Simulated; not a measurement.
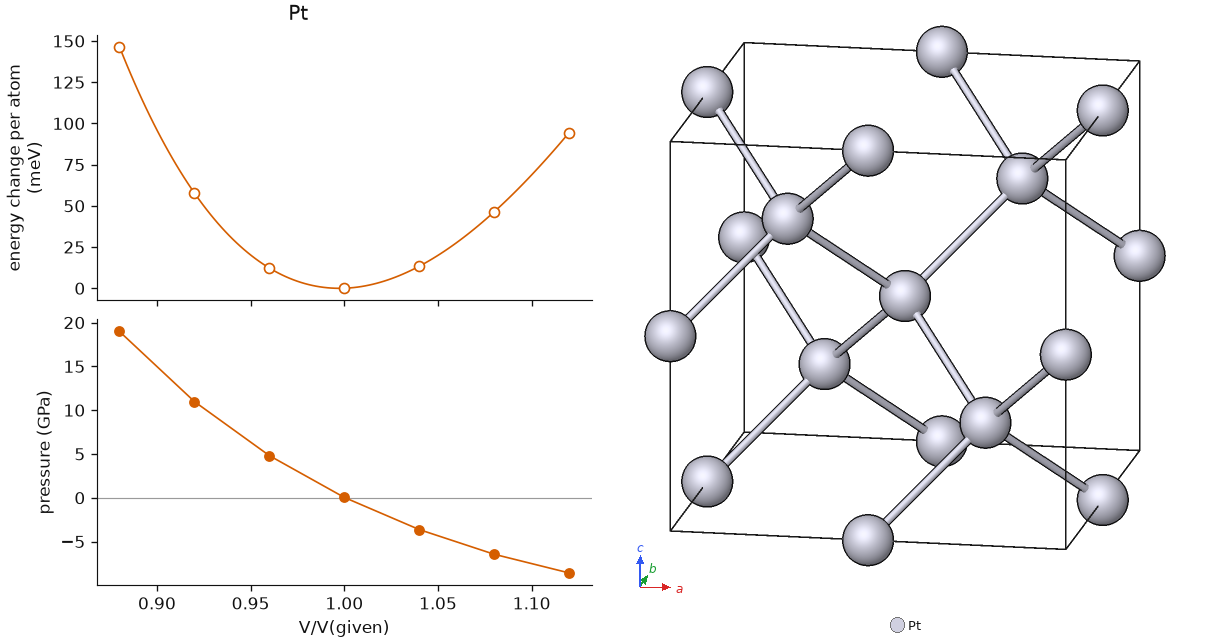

The plot gives the computed energy change per atom and pressure against V/V(given) for Pt, space group Fd-3m (No. 227). The conventional cell is drawn beside the plot.

Cell as given: a = 4.112 Å, b = 4.112 Å, c = 4.112 Å, α = 60.00°, β = 60.00°, γ = 60.00°; 2 atoms.

How it was computed, with an electronic-structure code: plane-wave DFT, scalar-relativistic PAW made under PBE with cores redone for the functional, no dispersion; the given relaxed cell is scaled uniformly, energy at zero smearing counts from the unscaled cell, pressure at the given Fermi-Dirac smearing is positive in compression. Level: revPBE, no spin polarisation.

- wave cutoff: 420 eV
- smearing width: 0.1 eV
- k mesh: 11×11×11

V(given) is 24.58 Å³/atom.

### Give the fitted equation-of-state parameters.

A third-order Birch–Murnaghan fit gives V0 = 24.52 Å³/atom, B0 = 105 GPa and B′ = 5.5.

### Read off the course of the pressure.

It falls from 18.98 GPa at V/V(given) 0.88 to −8.58 GPa at 1.12, and changes sign near 1.00.

The computed values:

| V/V(given) | energy change per atom (meV) | pressure (GPa) |
| --- | --- | --- |
| 0.88 | 146 | 18.98 |
| 0.92 | 58 | 10.98 |
| 0.96 | 12 | 4.81 |
| 1.00 | 0 | 0.04 |
| 1.04 | 13 | −3.63 |
| 1.08 | 46 | −6.45 |
| 1.12 | 94 | −8.58 |

Cost: 7 timed runs behind this (revPBE equation of state; inputs of 2 atoms) took 1.4 to 2.1 s of wall time each (median 1.5 s), on 2 threads of Arm Neoverse V1. The hosts were shared, and the program was a development build.
